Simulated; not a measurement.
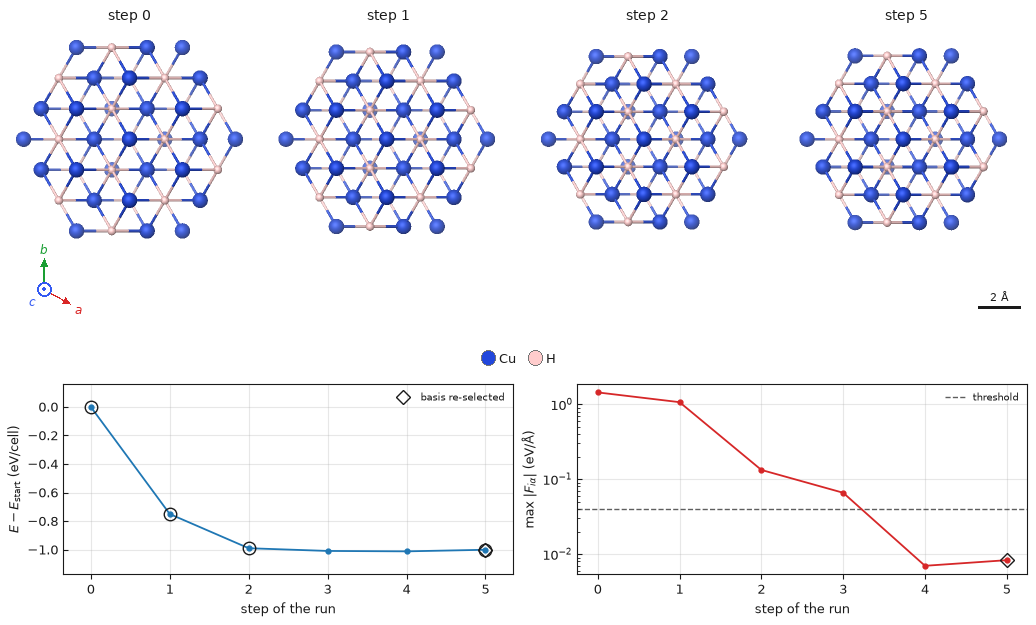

Frames of a relaxation of a crystal of Cu$_{3}$H$_{2}$ (built on the tetradymite type) (coarse preliminary run), marked on the history of the run. Style: ball-and-stick. Shown: the atoms within 5.8 Å of the atom that moves most (axes of the conventional cell (3 times the calculation's cell)), along the c axis. Lengths and directions refer to the drawn axes.

Case: tetradymite type (R-3m, No. 166).

All numbers below come from an electronic-structure code, DFT PBE, scalar-relativistic, plane waves, PAW. Set-up: plane-wave cutoff 420 eV; k-point mesh 6 × 6 × 6; occupations gaussian; smearing width 0.1 eV; no spin polarisation; cell and atoms relaxed; force threshold 0.04 eV/Å; at most 70 steps.

> What happens along the run?

The largest moves relative to the cell, 0.19 Å, are those of Cu atoms. By element the largest moves are Cu 0.19 Å, H 0.11 Å. Cell: a = b 2.944 → 2.675 Å (−9.1 %), c 20.467 → 19.977 Å (−2.4 %). Volume −19.4 %. Among the contacts that change: Cu–H 2.179 → 1.970 Å, Cu–H 2.063 → 1.875 Å, Cu–Cu 2.442 → 2.595 Å. The space group stays R-3m (No. 166). Over 4 accepted moves (5 points after the start) the energy falls by 1.000 eV per cell of the calculation. Largest force component: 1.4 eV/Å at the start, 0.0083 eV/Å at the end. Pressure: −14.78 GPa at the start and −0.05 GPa at the end. At 1 point the geometry stayed and the basis and grid were re-selected for the new cell (energy shift of 11.1 meV per cell of the calculation at most each time). Energy changes below include the shifts from bases selected anew. From step 0 to 1: Cu atoms move most (0.09 Å), volume −12.5 %, energy −0.750 eV per cell of the calculation. From step 1 to 2: Cu atoms move most (0.11 Å), volume −10.9 %, energy −0.239 eV per cell of the calculation. From step 2 to 5: volume +3.4 %, energy −10.8 meV per cell of the calculation.

| step | E − E(0), meV/atom | largest force component, eV/Å | pressure, GPa | volume, Å³/atom | note |
| --- | --- | --- | --- | --- | --- |
| 0 | 0.00 | 1.4395 | -14.78 | 10.239 |  |
| 1 | -150.02 | 1.0668 | -8.06 | 8.958 |  |
| 2 | -197.92 | 0.1328 | 4.98 | 7.981 |  |
| 3 | -201.74 | 0.0658 | -1.17 | 8.321 |  |
| 4 | -202.31 | 0.0070 | -0.04 | 8.250 |  |
| 5 | -200.08 | 0.0083 | -0.05 | 8.250 | same geometry, new basis |

Time and hardware: the PBE cell relaxation behind this (5 atoms in its input) needed 20 s of wall time on one thread of Arm Neoverse V2, with a peak memory of 0.34 GiB. Command: `dft run input.yaml --threads 1 --pin off --max-ram 2560MiB --backend cpu --events-out ev --progress --plain --runs-dir out`. The host was shared, and the program was a development build.
